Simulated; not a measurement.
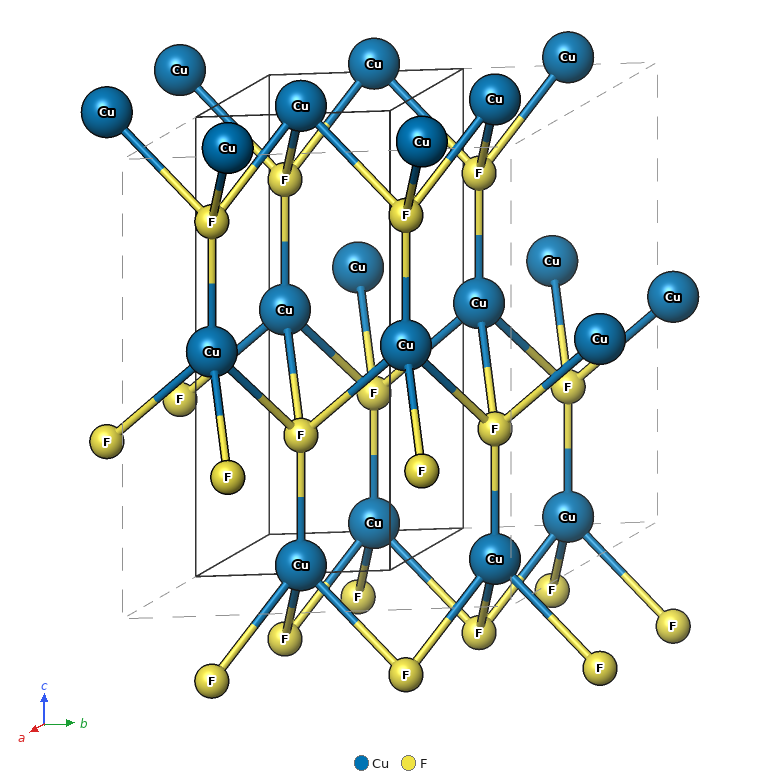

The compound is CuF (space group P6_3mc, No. 186), taken as the input geometry of an electronic-structure calculation (not necessarily at equilibrium); the starting structure was generated, so it need not be a known form of this composition.

Bonds are taken as Cu–F below 2.4 Å. The graph is simplified in the usual way: terminal and isolated atoms are pruned, two-connected atoms become edges.

What kind of net remains, and which atoms are its nodes?

Answer. A uninodal 4-connected, three-periodic net: Cu and F are 4-connected nodes.

Does the net have a name?

Answer. It is the lon net, known from lonsdaleite, wurtzite and tridymite.

Is the net interpenetrated?

Answer. It is a single net, without interpenetration.

Give the point symbol of each node (shortest cycle at each angle).

Answer. Cu and F: 6^6.

The PBE single point behind this (4 atoms in its input) needed 2.3 s on 4 threads (processor not recorded). Command: `dft run input.yaml --threads 4 --pin off --max-ram 3686MiB --backend cpu --events-out ev --progress --plain --runs-dir out`. The program was a development build.
